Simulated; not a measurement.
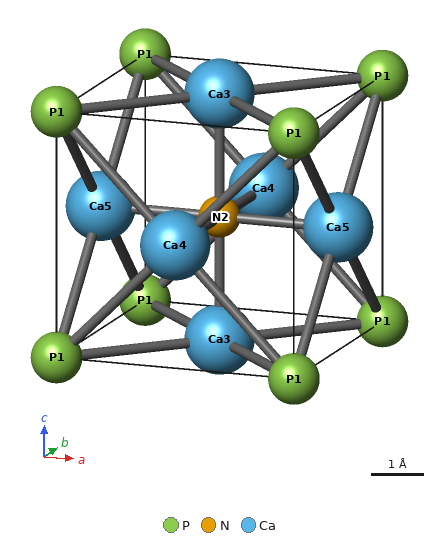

**Figure 1.** The structure (ball-and-stick view of the cell of the calculation, seen slightly off an axis; atoms are numbered from 1 in the order of the input).

# Two runs on Ca$_{3}$PN

System: Ca$_{3}$PN (Pm-3m, 5 atoms in the cell).
Method of run 1: DFT PBE, scalar-relativistic, plane waves, PAW, no spin polarisation.

Text and figures count atoms from 1; the logs count them from 0 in places.

## Input, run 1
```yaml
crystal:
  lattice:
    - [4.8910211226, 0.0, 0.0]
    - [0.0, 4.8910211226, 0.0]
    - [0.0, 0.0, 4.8910211226]
  atoms:
    - { symbol: P, position: [0.0, 0.0, 0.0] }
    - { symbol: "N", position: [0.5, 0.5, 0.5] }
    - { symbol: Ca, position: [0.5, 0.5, 0.0] }
    - { symbol: Ca, position: [0.5, 0.0, 0.5] }
    - { symbol: Ca, position: [0.0, 0.5, 0.5] }
basis:
  ecutwfc: 420
kpoints:
  mp_grid: { grid: [4, 4, 4] }
hamiltonian:
  xc: pbe
scf:
  occupations: { method: gaussian, width: 0.05 }
output:
  forces: true
  stress: true
  eigenvalues: true
```

Launched with:
```bash
dft run input.yaml --threads 1 --pin off --max-ram 1228MiB --backend cpu --events-out ev --progress --plain --runs-dir out
```

Hardware: 1 thread of an Arm (aarch64) CPU, shared host.

## Output, shortened to warnings, some set-up lines, iterations and results (run 1)
```
Basis set: ecut = 420 eV, 2301 PW (Γ), exchange–correlation on 72×72×72 points (8 copies of the dense FFT grid, shifted against one another)
Symmetry: 48 space group operations
k-points: 10 of 64
Initial density: superposition of atomic densities (neutral atoms: chi_scale 0, normalization atom), corrected by the library's trained network
[...]
SCF iter   1: F=—  HF=-6595.180600 eV  |F-HF|=—  |Δ(HF+E_count)|=         —  Δρ=1.54e-3  dr2=4.58e-3  ethr=1.77e-3  ⟨swp⟩=10.2  Hψ=1420  notcnv=0
SCF iter   2: F=—  HF=-6595.181055 eV  |F-HF|=—  |Δ(HF+E_count)|=   4.55e-4  Δρ=1.20e-3  dr2=1.64e-3  ethr=1.15e-5  ⟨swp⟩=3.0  Hψ=503  notcnv=0  defer=3
SCF iter   3: F=—  HF=-6595.180825 eV  |F-HF|=—  |Δ(HF+E_count)|=   2.30e-4  Δρ=3.20e-4  dr2=8.65e-5  ethr=4.10e-6  ⟨swp⟩=2.0  Hψ=321  notcnv=0  defer=5
SCF iter   4: F=—  HF=-6595.181148 eV  |F-HF|=—  |Δ(HF+E_count)|=   3.24e-4  Δρ=1.55e-4  dr2=4.77e-5  ethr=2.16e-7  ⟨swp⟩=2.2  Hψ=325  notcnv=0  defer=5
SCF iter   5: F=—  HF=-6595.181141 eV  |F-HF|=—  |Δ(HF+E_count)|=   7.43e-6  Δρ=6.91e-5  dr2=9.96e-6  ethr=1.19e-7  ⟨swp⟩=2.0  Hψ=292  notcnv=0  defer=5
SCF iter   6: F=—  HF=-6595.181139 eV  |F-HF|=—  |Δ(HF+E_count)|=   1.88e-6  Δρ=1.15e-5  dr2=2.31e-7  ethr=2.49e-8  ⟨swp⟩=2.0  Hψ=303  notcnv=0  defer=5
SCF iter   7: F=-6595.181139 eV  HF=-6595.181139 eV  |F-HF|=8.39e-9  |Δ(HF+E_count)|=   4.68e-9  Δρ=2.73e-6  dr2=1.17e-8  ethr=2.50e-10  ⟨swp⟩=9.9  Hψ=1291  notcnv=0
SCF 1 converged in 7 iterations: F = -6595.181139 eV  dr2 = 1.17e-8
SCF converged after 7 iterations
Free energy (F): -6595.181139 eV
Harris-Foulkes:  -6595.181139 eV  (|F-HF|=8.39e-9)
Internal energy: -6595.181139 eV  (E = F + TS)
E sigma→0 (E₀):  -6595.181139 eV
Fermi energy:    7.083127 eV
--- Per-component energies (eV) ---
  E_band       = -422.979574
  E_kinetic    = 1028.642299
  E_local      = -2657.185435  (includes V_loc(G=0)·N_el)
  E_nonlocal   = 268.970525
  E_hartree    = 902.975050
  E_xc         = -532.959361
  E_vxc        = -650.242508  (∫ρ·V_xc dr)
  E_paw        = -3270.660195  (= ΣΔE_a)
  E_vpaw       = -219.114753  (= ΣTr[D̂ρ^β])
  E_aug_tail   = 0.000077  (compensation charges beyond the density's cutoff)
  E_ewald      = -2334.964099
  E_smearing   = -0.000000  (= −TS)
  E_closure    = 0.000000  (closes the sum)
  Σ components = -6595.181139   (vs F -6595.181139, Δ=0.00e0)
--- Forces (eV/Å), atoms counted from 1 ---
  atom   1  P     -0.00000000    -0.00000000    -0.00000000
  atom   2  N      0.00000000    -0.00000000     0.00000000
  atom   3  Ca    -0.00000000     0.00000000     0.00000000
  atom   4  Ca    -0.00000000    -0.00000000     0.00000000
  atom   5  Ca     0.00000000     0.00000000     0.00000000
  max |Σ_I F_I| component: 4.12e-29 eV/Å
--- Stress (GPa, compression-positive) ---
       -5.445428       0.000000       0.000000
       -0.000000      -5.445428       0.000000
        0.000000      -0.000000      -5.445428
  P = ⅓ Tr σ = -5.4454 GPa (-54.454 kbar)
```

The input of run 2 differs as follows (lines with − go, lines with + come):
```diff
-    - [4.8910211226, 0.0, 0.0]
-    - [0.0, 4.8910211226, 0.0]
-    - [0.0, 0.0, 4.8910211226]
+    - [5.0, 0.0, 0.0]
+    - [0.0, 5.0, 0.0]
+    - [0.0, 0.0, 5.0]
```

Predict how the results change.

With the same functional and potentials, run 2 lies 66.2 meV per atom higher. The gap on the mesh goes from 0.95 to 0.68 eV. The pressure goes from −5.45 to −7.68 GPa. The volume per atom goes from 23.40 to 25.00 Å³. The cell is scaled evenly with the atoms at fixed fractional positions, so −ΔP/Δ ln V estimates the bulk modulus midway between the two volumes: about 34 GPa. The SCF takes 8 iterations against 7. The plane waves at Γ go from 2301 to 2469.

## Output, shortened to warnings, some set-up lines, iterations and results (run 2)
```
Basis set: ecut = 420 eV, 2469 PW (Γ), exchange–correlation on 72×72×72 points (8 copies of the dense FFT grid, shifted against one another)
Symmetry: 48 space group operations
k-points: 10 of 64
Initial density: superposition of atomic densities (neutral atoms: chi_scale 0, normalization atom), corrected by the library's trained network
[...]
SCF iter   1: F=—  HF=-6594.851227 eV  |F-HF|=—  |Δ(HF+E_count)|=         —  Δρ=2.32e-3  dr2=1.25e-2  ethr=1.77e-3  ⟨swp⟩=10.6  Hψ=1449  notcnv=0
SCF iter   2: F=—  HF=-6594.850310 eV  |F-HF|=—  |Δ(HF+E_count)|=   9.17e-4  Δρ=1.79e-3  dr2=3.62e-3  ethr=3.12e-5  ⟨swp⟩=2.9  Hψ=459  notcnv=0  defer=6
SCF iter   3: F=—  HF=-6594.849760 eV  |F-HF|=—  |Δ(HF+E_count)|=   5.50e-4  Δρ=4.31e-4  dr2=2.66e-4  ethr=9.05e-6  ⟨swp⟩=2.0  Hψ=312  notcnv=0
SCF iter   4: F=—  HF=-6594.849787 eV  |F-HF|=—  |Δ(HF+E_count)|=   2.74e-5  Δρ=1.44e-4  dr2=4.92e-5  ethr=6.65e-7  ⟨swp⟩=2.0  Hψ=320  notcnv=0
SCF iter   5: F=—  HF=-6594.850017 eV  |F-HF|=—  |Δ(HF+E_count)|=   2.30e-4  Δρ=4.08e-5  dr2=3.78e-6  ethr=1.23e-7  ⟨swp⟩=2.0  Hψ=300  notcnv=0
SCF iter   6: F=—  HF=-6594.850017 eV  |F-HF|=—  |Δ(HF+E_count)|=   2.81e-7  Δρ=1.32e-5  dr2=2.84e-7  ethr=9.45e-9  ⟨swp⟩=3.0  Hψ=477  notcnv=0
SCF iter   7: F=—  HF=-6594.850017 eV  |F-HF|=—  |Δ(HF+E_count)|=   1.63e-7  Δρ=7.37e-6  dr2=1.13e-7  ethr=2.50e-10  ⟨swp⟩=6.7  Hψ=975  notcnv=0
SCF iter   8: F=-6594.850017 eV  HF=-6594.850017 eV  |F-HF|=2.45e-9  |Δ(HF+E_count)|=   1.41e-8  Δρ=1.34e-6  dr2=3.61e-9  ethr=2.50e-10  ⟨swp⟩=4.3  Hψ=708  notcnv=0
SCF 1 converged in 8 iterations: F = -6594.850017 eV  dr2 = 3.61e-9
SCF converged after 8 iterations
Free energy (F): -6594.850017 eV
Harris-Foulkes:  -6594.850017 eV  (|F-HF|=2.45e-9)
Internal energy: -6594.850017 eV  (E = F + TS)
E sigma→0 (E₀):  -6594.850017 eV
Fermi energy:    6.344577 eV
--- Per-component energies (eV) ---
  E_band       = -450.322362
  E_kinetic    = 1024.028938
  E_local      = -2727.296089  (includes V_loc(G=0)·N_el)
  E_nonlocal   = 268.497829
  E_hartree    = 925.578773
  E_xc         = -531.262643
  E_vxc        = -647.952021  (∫ρ·V_xc dr)
  E_paw        = -3270.325157  (= ΣΔE_a)
  E_vpaw       = -218.757845  (= ΣTr[D̂ρ^β])
  E_aug_tail   = 0.000076  (compensation charges beyond the density's cutoff)
  E_ewald      = -2284.071746
  E_smearing   = -0.000000  (= −TS)
  E_closure    = 0.000000  (closes the sum)
  Σ components = -6594.850017   (vs F -6594.850017, Δ=0.00e0)
--- Forces (eV/Å), atoms counted from 1 ---
  atom   1  P     -0.00000000    -0.00000000    -0.00000000
  atom   2  N      0.00000000    -0.00000000    -0.00000000
  atom   3  Ca    -0.00000000    -0.00000000    -0.00000000
  atom   4  Ca     0.00000000    -0.00000000    -0.00000000
  atom   5  Ca     0.00000000     0.00000000    -0.00000000
  max |Σ_I F_I| component: 7.70e-29 eV/Å
--- Stress (GPa, compression-positive) ---
       -7.676702       0.000000       0.000000
        0.000000      -7.676702       0.000000
        0.000000       0.000000      -7.676702
  P = ⅓ Tr σ = -7.6767 GPa (-76.767 kbar)
```

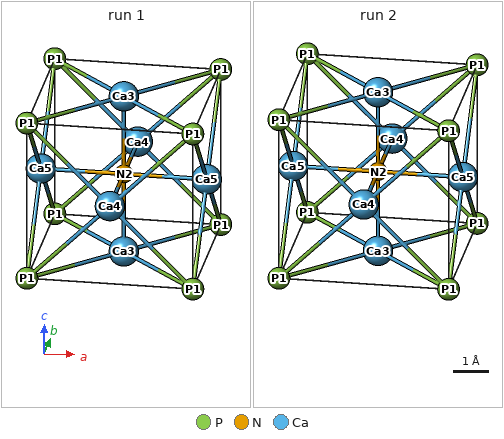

**Figure 2.** The two input geometries at one scale (ball-and-stick view of the cell of the calculation, seen at an oblique angle). No atom moves by more than 0.005 Å relative to the cell. Cell: a = b = c 4.891 → 5.000 Å (+2.2 %). Volume +6.8 %. Among the contacts that change: P1–Ca3 3.458 → 3.536 Å, N2–Ca3 2.446 → 2.500 Å.

## The two runs side by side

| quantity | run 1 | run 2 |
| --- | --- | --- |
| outcome | converged | converged |
| free energy per atom (eV) | −1319.0362 | −1318.9700 |
| gap on the mesh (eV) | 0.95 | 0.68 |
| pressure (GPa) | −5.45 | −7.68 |
| volume per atom (Å³) | 23.40 | 25.00 |
| largest force (eV/Å) | 0.000 | 0.000 |
| SCF iterations | 7 | 8 |
| irreducible k-points | 10 | 10 |
| plane waves at Γ | 2301 | 2469 |
| wall time (shared host) | 4.3 s | 4.8 s |

For run 1: The cell is under a tension of 5.4 GPa at this level, so it is not at its equilibrium volume. For run 2: The cell is under a tension of 7.7 GPa at this level, so it is not at its equilibrium volume.
